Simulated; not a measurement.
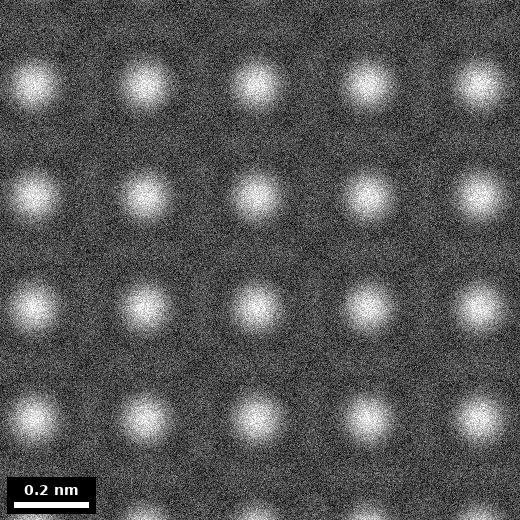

HRTEM-like image of CdTe (Fm-3m, No. 225) along [001]. Simulated in the weak-phase-object approximation with neutral-atom potentials: 80 kV, Cs = −20 µm, defocus +110 Å (negative is underfocus), defocus spread 8 Å, aperture 0.78 1/Å. Shot noise was added. Structure: the geometry given to an electronic-structure calculation, possibly off equilibrium.

### Do the atom columns appear dark or bright, and why?

Bright. With negative Cs and overfocus sin χ is positive over the pass band, so the strongest columns (Te + Cd) come out brighter than the background.

### What point resolution do these settings give, and which lattice spacings pass?

About 1.3 Å (0.66 |Cs|^(1/4) λ^(3/4) with λ = 0.0418 Å). The spacings that carry visible contrast are {200} at 3.00 Å, {220} at 2.12 Å, {400} at 1.50 Å, {420} at 1.34 Å.

The PBEsol single point behind this (2 atoms in its input) took 3.4 s on 4 threads (processor not recorded). The program was a development build.
